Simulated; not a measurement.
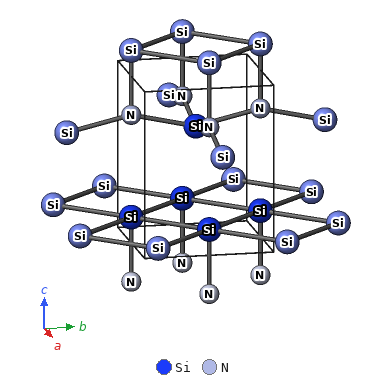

Crystal structure, ball-and-stick style, seen slightly off an axis. The frame is the conventional unit cell; atoms at its boundary are shown with their periodic copies. Bonded atoms from the next cells complete the picture, in fainter colours. Cell: a = 3.60 Å, b = 3.60 Å, c = 4.68 Å, α = 90.00°, β = 90.00°, γ = 90.00°.

Provenance: a random cell made by a generator, so it need not be a real form of the compound. Earlier steps of the study, as a rule a relaxation of our own, may have changed the cell and positions, so they can lie some per cent off the listed ones. It went into a calculation with the program.

Q: In words:

A: This is Si$_{3}$N$_{2}$. It is primitive tetragonal, space group P4mm (No. 99). Cell content 3 Si, 2 N; Z = 1. As the bonds are drawn, the neighbour counts come to Si 4 to 5 (mean 4.7) and N 3.

The calculation used DFT PBE, scalar-relativistic, plane waves, PAW, with 420 eV cutoff, Brillouin-zone sampling on a 10×10×8 mesh, Gaussian smearing of 0.1 eV, no spin polarisation.

Q: Classify it as metallic or gapped, with the value.

A: No gap: in this calculation bands cross the Fermi level.

Q: List the Bader charges.

A: Si +0.66 to +2.63 e; N -1.98 e.

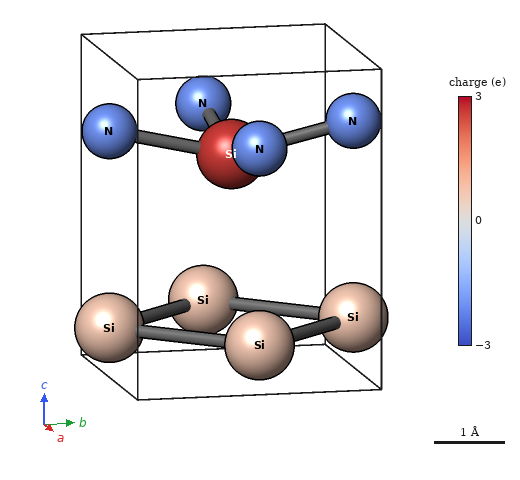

The atoms coloured by those charges. The run's cell of 5 atoms is drawn.

Q: Can this geometry be taken as optimised?

A: Yes. All forces vanish to within 0.01 eV/Å. The pressure is 0.0 GPa, close to zero.

The PBE single point behind this (5 atoms in its input) needed 2.7 min (wall time) on one thread of Intel Xeon at 2.5 GHz (Skylake/Cascade Lake), with a peak memory of 0.45 GiB. Launch command: `dft run input.yaml --threads 1 --pin off --max-ram 2560MiB --backend cpu --events-out ev --progress --plain --runs-dir out`. The host was shared, and the program was a development build.
